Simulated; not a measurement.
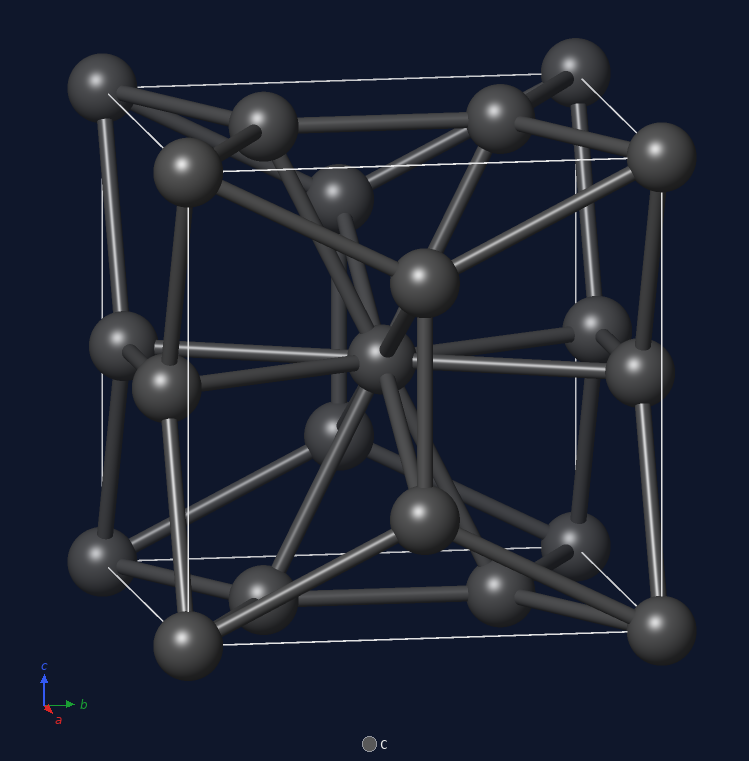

An orthographic ball-and-stick view of the structure, slightly off an axis. The parallelepiped is the conventional unit cell.

Counted as bonded: C–C up to 2.23 Å (cut-off distances).

### How many atoms are there in one cell?

8 (carbon), counting shared atoms by their share.

### Which Bravais lattice does it have?

Primitive cubic.

### Space group?

Pm-3n (No. 223), with C on 2a and C on 6c.

### Give the prototype.

Β-tungsten (A15) type.

The structure comes from a textbook structure type filled with this element (whether it is the usual form wasn't checked). Atoms and cell were optimised with DFT PBE, scalar-relativistic, plane waves, PAW.

The PBE cell relaxation behind this (8 atoms in its input) took 15 s (wall time) on one thread (processor not recorded). The program was a development build.
